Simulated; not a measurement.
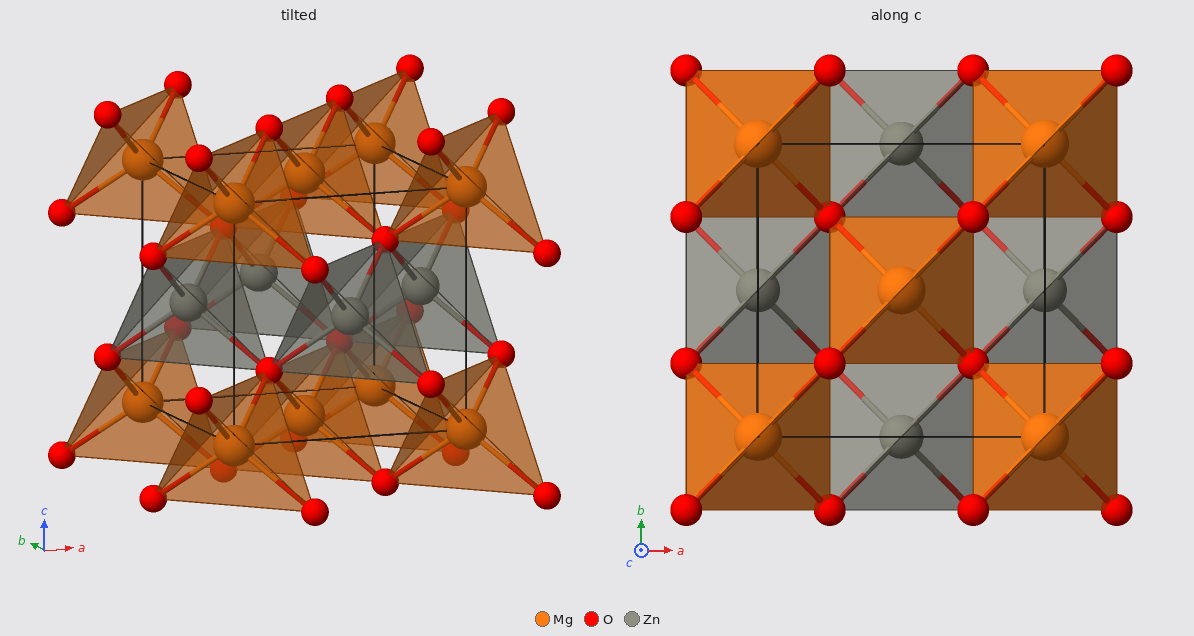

We look at a polyhedral model of the crystal slightly off an axis and along the c axis. The conventional unit cell is outlined; an atom on or near a face, edge or corner is repeated at each equivalent position. Some atoms of the next cells are drawn as well.

MgZnO$_{2}$, space group C222 (No. 21), a = 4.534 Å, b = 4.630 Å, c = 4.496 Å, α = 90.00°, β = 90.00°, γ = 90.00°. Provenance: a structure type filled with these elements by a generator (whether the compound takes this form wasn't checked). The cell was then strained or its atoms displaced on purpose. It went into a calculation with the program.

This one geometry was computed with an electronic-structure code (DFT, plane waves, PAW) at three levels of theory: r2SCAN, HSE06 and PBE. It was relaxed with r2SCAN and then strained.

### Which level gives the highest pressure at this volume, and what does that say about its equilibrium volume?

Highest: PBE (4.9 GPa), which points to the largest equilibrium volume. Lowest, with the smallest volume: r2SCAN (0.0 GPa). Levels within 0.5 GPa of each other can't be told apart.

### How does the band gap change with the level of theory?

PBE: a gap of 1.98 eV, direct; r2SCAN: a gap of 2.49 eV, direct; HSE06: a gap of 3.67 eV, direct.

### Collect the results in a table.

| level | cutoff (eV) | k-mesh of the run's cell | gap (eV) | pressure (GPa) |
| --- | --- | --- | --- | --- |
| r2SCAN | 500 | 8×8×6 | 2.49 | 0.0 |
| HSE06 | 420 | 6×6×4 | 3.67 | 0.8 |
| PBE | 420 | 8×8×6 | 1.98 | 4.9 |

Gaps are taken on the k-mesh, the band path or extra points of each run.

Wall-clock times with 4 atoms in the input: PBE single point, 6.5 s; r2SCAN single point, 10 s; HSE06 single point, 1.7 min. They ran on 4 threads (processor not recorded). Launch command: `dft run input.yaml --threads 4 --pin off --max-ram 3686MiB --backend cpu --events-out ev --progress --plain --runs-dir out`. Each time covers all that its run computed. The program was a development build.
